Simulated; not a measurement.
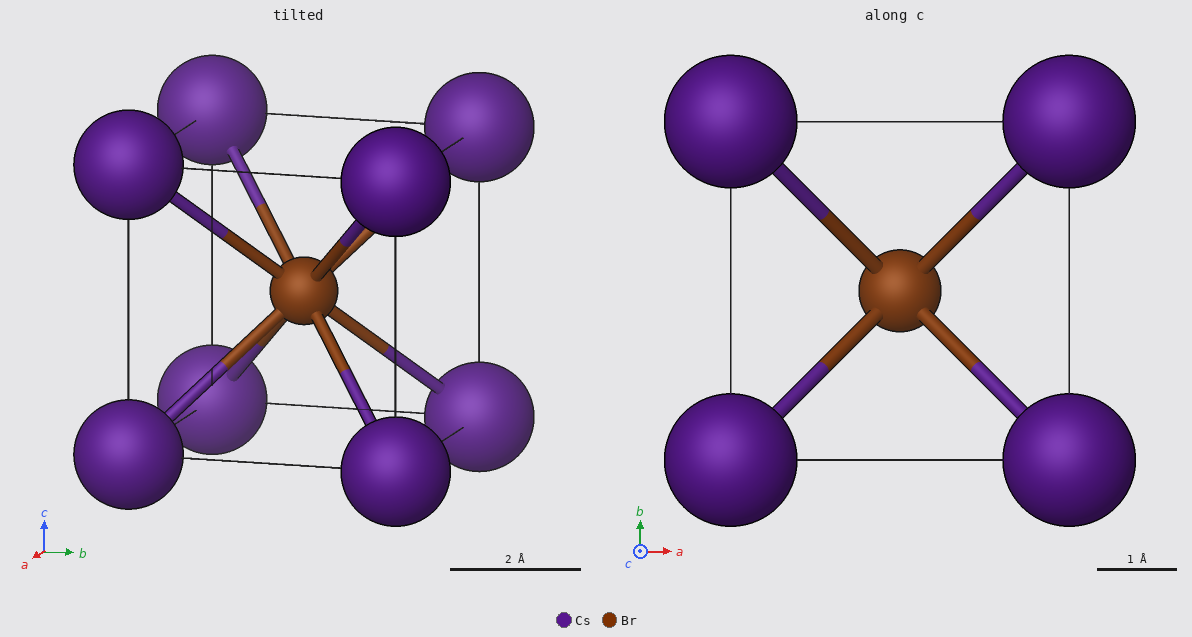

Structure drawing (ball-and-stick), viewed slightly off an axis and along the c axis. The conventional unit cell is drawn as a box.

CsBr, space group P4/mmm (No. 123), a = 4.319 Å, b = 4.319 Å, c = 4.568 Å, α = 90.00°, β = 90.00°, γ = 90.00°. Its origin is a structure type filled with these elements by a generator (whether the compound takes this form wasn't checked). The cell was then strained or its atoms displaced on purpose. A calculation with the program used it as input.

This one geometry was computed with an electronic-structure code (DFT, plane waves, PAW) at three levels of theory: r2SCAN, HSE06 and PBE. It was relaxed with r2SCAN and then strained.

Question: How does the band gap change with the level of theory?

Answer: PBE: a gap of 4.12 eV, indirect; r2SCAN: a gap of 4.84 eV, indirect; HSE06: a gap of 5.27 eV, indirect.

Question: Collect the results in a table.

Answer:
| level | cutoff (eV) | k-mesh of the run's cell | gap (eV) | pressure (GPa) |
| --- | --- | --- | --- | --- |
| r2SCAN | 500 | 6×6×6 | 4.84 | -0.7 |
| HSE06 | 420 | 4×4×4 | 5.27 | -0.4 |
| PBE | 420 | 6×6×6 | 4.12 | -0.1 |

Gaps are taken on the k-mesh, the band path or extra points of each run.

Wall times with 2 atoms in the input: PBE single point, 6.8 s; r2SCAN single point, 11 s; HSE06 single point, 2.3 min. They ran on 4 threads (processor not recorded). Launch command: `dft run input.yaml --threads 4 --pin off --max-ram 3686MiB --backend cpu --events-out ev --progress --plain --runs-dir out`. This isn't a like-for-like benchmark. The program was a development build.
